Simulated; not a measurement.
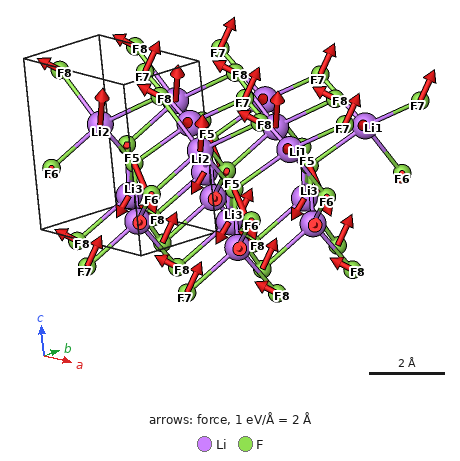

Starting geometry of solid LiF (a generated structure, set up in P1) (coarse preliminary run) with the computed forces as red arrows. The picture is a ball-and-stick view of the cell of the calculation, repeated 2 × 2 × 1 with one cell outlined, seen slightly off an axis.

These are results of an electronic-structure code, DFT PBE, scalar-relativistic, plane waves, PAW, not measurements.

Input
```yaml
crystal:
  lattice:
    - [1.4513987779, 2.7543108195, 0.0050706363]
    - [4.2502886109, -2.700688358, -0.0161415762]
    - [-1.41592928, -0.0272790479, -4.7405986747]
  atoms:
    - { symbol: Li, position: [0.9073459681, 0.9173579307, 0.6333101177] }
    - { symbol: Li, position: [0.3910604665, 0.410980012, 0.6187153324] }
    - { symbol: Li, position: [0.3111654746, 0.7878393299, 0.1371505034] }
    - { symbol: Li, position: [0.7849725867, 0.2723812168, 0.1310464149] }
    - { symbol: F, position: [0.5435589071, 0.605025343, 0.3880275039] }
    - { symbol: F, position: [0.1077422846, 0.0805105823, 0.3648164282] }
    - { symbol: F, position: [0.4637270136, 0.9629842277, 0.8593501455] }
    - { symbol: F, position: [0.9904272989, 0.4629213574, 0.8675835539] }
basis:
  ecutwfc: 420
kpoints:
  mp_grid: { grid: [4, 4, 4] }
hamiltonian:
  xc: pbe
scf:
  occupations: { method: gaussian, width: 0.1 }
  lower_state_search: "off"
output:
  forces: true
  stress: true
  eigenvalues: true
relax:
  adjacent_minimum: "off"
  f_tol: 0.025
  max_steps: 60
  cell: { stress_tol: 0.25 }
```

Run as
```bash
dft run input.yaml --threads 1 --pin off --max-ram 3072MiB --backend cpu --events-out ev --progress --plain --runs-dir out
```

Q: What follows when this structure is relaxed?

A: It isn't relaxed: the largest force vector, on F5, is 0.81 eV/Å. The final displacements have little in common with the starting forces (cosine between the two patterns 0.18). The largest moves relative to the cell, 0.52 Å, are those of Li1 and Li2. Li2 goes along [1 −2 0]. By element the largest moves are Li 0.52 Å, F 0.51 Å. The volume changes by −9.2 %, with a 3.113 → 2.878 Å (−7.6 %), b 5.036 → 4.981 Å (−1.1 %), c 4.948 → 4.980 Å (+0.7 %), α 103.6° → 109.4°, β 98.0° → 90.0°, γ 94.6° → 90.0°. Some distances before and after: Li2–F6 3.119 → 2.036 Å, Li3–F8 3.041 → 2.036 Å, Li4–F7 3.007 → 2.036 Å, Li1–F5 2.854 → 2.036 Å. New near contacts form: Li1–F5 (2.85 → 2.04 Å), Li1–F8 (2.81 → 2.03 Å), Li2–F6 (3.12 → 2.04 Å), Li2–F7 (2.80 → 2.03 Å). Among the angles between lasting bonds that change: F6–Li2–F8 126.7° → 180.0°, Li1–F6–Li4 127.3° → 180.0°, F6–Li4–F8 128.5° → 180.0°. The space group (tolerance 0.01 Å) goes from P1 (No. 1) to Fm-3m (No. 225). After 10 accepted moves (12 points after the start) the energy has fallen by 72.4 meV per atom. The largest force component goes from 0.57 to 0.00081 eV/Å. Pressure: 2.40 GPa at the start and 0.01 GPa at the end. The SCF was repeated twice at an unchanged geometry on a basis and grid sized afresh for the cell, which shifted the energy by 0.4 meV per atom at most.

The PBE cell relaxation behind this (8 atoms in its input) took 35 s of wall time on one thread of AMD EPYC 9R45 (Zen 5), with a peak memory of 0.38 GiB. The host was shared, so the time is rough. The program was a development build.
